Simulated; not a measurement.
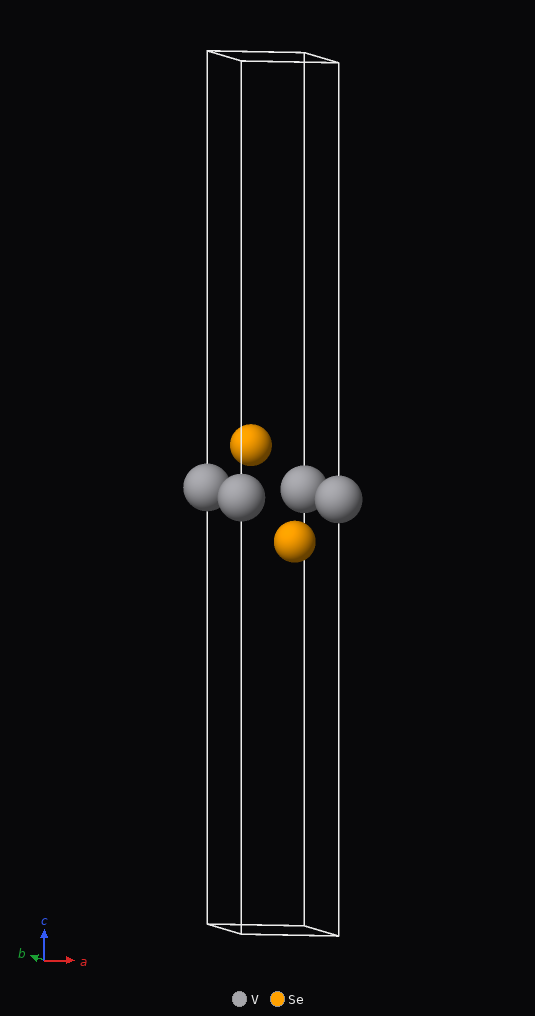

The image is a spheres-only drawing of a crystal, viewed from the side at a slight tilt. Lines trace the edges of the simulation cell.

```xyz
3
Lattice="3.3408 0.0000 0.0000 -1.6704 2.8932 0.0000 0.0000 0.0000 29.7757" Properties=species:S:1:pos:R:3 pbc="T T T"
V     0.0000    0.0000   14.8878
Se    0.0000    1.9288   16.4654
Se    1.6704    0.9644   13.3102
```

Level of theory: DFT PBE, scalar-relativistic, plane waves, PAW. Settings were a basis cut at 420 eV, k-point mesh 18×18×1, Gaussian smearing of 0.1 eV, collinear spins. The state is ferromagnetic.

Give the Bader charge of each element.

Answer. V +1.28 e; Se -0.64 e.

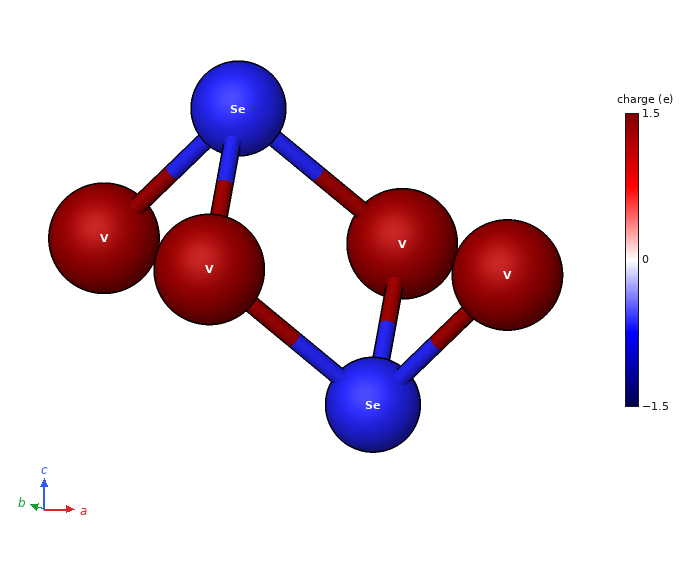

The atoms coloured by those charges.

The model was built from a structure type filled with these elements by a generator (whether the compound takes this form wasn't checked). Earlier steps of the study may have refined or changed the cell and positions. An electronic-structure calculation with the program was run on it.

The run behind this (3 atoms in its input, 3 SCF iterations) took 2.4 min (wall time) on one thread of Intel Xeon at 2.7 GHz, with a peak memory of 0.84 GiB. Command: `dft run input.yaml --threads 1 --pin off --max-ram 2560MiB --backend cpu --events-out ev --progress --plain --runs-dir out`. The host was shared with other jobs. The program was a development build.
